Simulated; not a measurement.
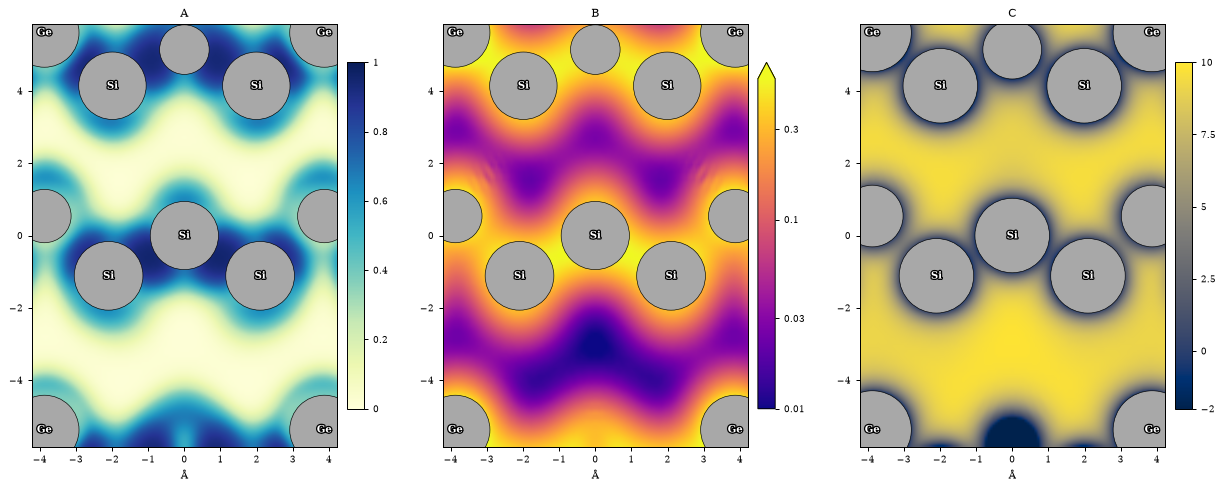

Si₁₃Ge₂: 3 fields on the (101̄) plane of the conventional cell, with unlabelled colour scales. Grey discs cover the atomic cores.

Space group Cm; a generated structure, not necessarily the stable one.

Theory: DFT PBE, scalar-relativistic, plane waves, PAW.

**The panels show electron localisation function, electrostatic potential energy of an electron and valence pseudo-density in some order. Assign them.**

Panel A: electron localisation function. Panel B: valence pseudo-density. Panel C: electrostatic potential energy of an electron (low next to the atoms, rising into the space between them). From the grid: Si–Ge (2.39 Å): the density is about 0.54 e/Å³ at the midpoint; the ELF peaks at about 0.95 between the atoms, as expected for a shared electron pair. Si–Si (2.38 Å): ρ at the midpoint is about 0.55 e/Å³; the ELF peaks at about 0.95 between the atoms (a covalent bond).

Run time: the PBE single point behind this (15 atoms in its input) took 25 s of wall time on 4 threads of Arm Neoverse V2, with a peak memory of 0.89 GiB. The host was shared with other jobs. The program was a development build.
